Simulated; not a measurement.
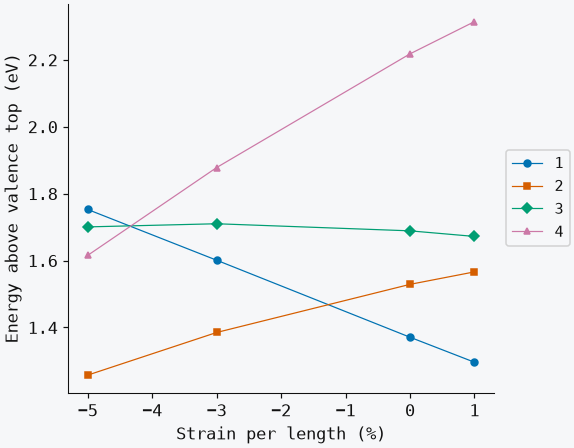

Lowest conduction level at each named k point, counted from the valence-band top at Γ. The names follow the standardised cell of this lattice; in reduced coordinates of the cell that was run, M is (0.5, 0, 0), L is (0.5, 0, 0.5) and K is (0.333, 0.333, 0). The curves are numbered.

System: wurtzite GaP, space group P6_3mc (No. 186), 4 atoms in the cell, relaxed with r2SCAN; unstrained, a = 3.842 Å, c = 6.337 Å (hexagonal axes). All lengths are scaled by the strain listed, and the atoms are relaxed again with r2SCAN. Points keep the names and reduced coordinates of the unstrained primitive cell. PBE, built-in PAW set, no spin polarisation, no spin-orbit coupling, 12×12×4 k mesh, 420 eV cutoff, Fermi-Dirac smearing of 0.02 eV.

Q: Which curve belongs to which k point: K, L, M and Γ?

A: 1 is Γ; 2 is M; 3 is L; 4 is K. M rises by 0.31 eV, Γ falls by 0.45 eV, L falls by 0.03 eV and K rises by 0.69 eV.

Q: Does the lowest of these conduction levels change place?

A: Going by straight lines between the points, the lowest is the one at M up to about −1.3 % and the one at Γ beyond. With the valence top at Γ, the lowest of these transitions turns from indirect to direct near −1.3 %.

LDA, GGA and most meta-GGA functionals understate gaps. The usual form of GaP is zincblende.

Cost: 4 timed runs behind this (PBE single point; inputs of 4 atoms) took 3.6 to 5.9 s of wall time each, on 2 to 4 threads of Intel Xeon Platinum 8375C (Ice Lake) or Intel Xeon at 2.7 GHz. Launch command of the longest: `dft run input.yaml --threads 2 --pin off --max-ram 2211MiB --backend cpu --events-out ev --progress --plain --runs-dir out`. The hosts were shared, and the program was a development build.
